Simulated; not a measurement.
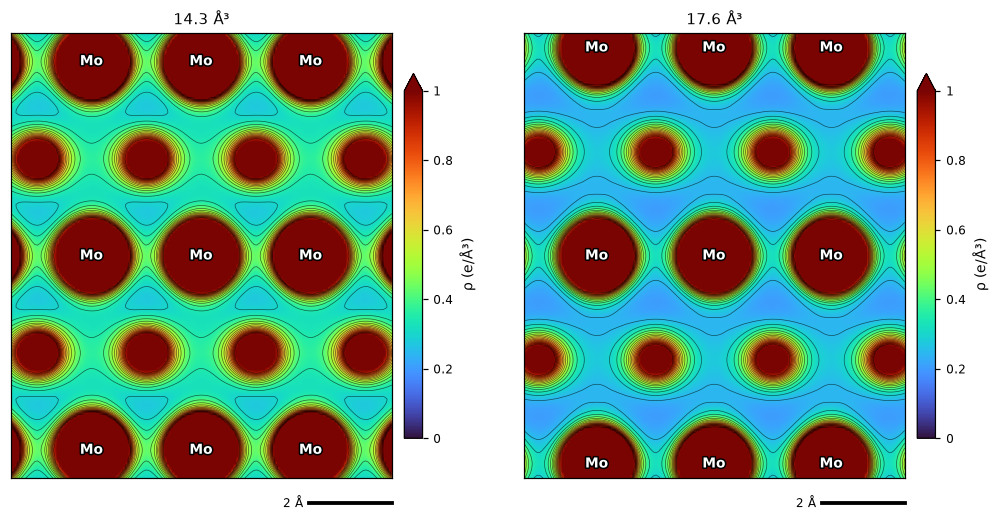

Mo. The valence pseudo-density of cells scaled evenly to different volumes (given per atom above each panel), on the (100) plane of each (indices in the axes of the cell below), at one length scale and on one colour scale.

A generated structure, not necessarily the stable one; computed without spin polarisation.

Method: DFT, revPBE, plane waves (420 eV) with PAW, scalar-relativistic.

The largest cell:

```yaml
crystal:
  lattice:
    - [2.83972, 0.00000, 0.00000]
    - [-1.41986, 2.45927, 0.00000]
    - [0.00000, 0.00000, 5.03646]
  atoms:
    - { symbol: Mo, position: [0.33333, 0.66667, 0.25000] }
    - { symbol: Mo, position: [0.66667, 0.33333, 0.75000] }
```

| volume (Å³/atom) | Mo–Mo contact in the plane (Å) | ρ at its midpoint (e/Å³) | pressure (GPa) | 
| --- | --- | --- | --- |
| 14.33 | 2.652 | 0.429 | 38.3 | 
| 16.94 | 2.804 | ? | ? | 
| 17.59 | 2.840 | 0.321 | −15.1 | 

> What values belong in the row with question marks?

Over the known rows ln ρ falls by 1.54 per Å of Mo–Mo distance (the line through the two), which gives 0.339 e/Å³ at 2.804 Å; the calculation gives 0.339 e/Å³. For the pressure, a straight line in volume between the neighbouring rows gives −4.5 GPa; the calculation gives −8.4, lower because pressure rises ever faster on compression.

Run times: 3 timed runs behind this (revPBE equation of state; inputs of 2 atoms) took 2.2 to 2.7 s of wall time each, on 2 threads (processor not recorded). The program was a development build.
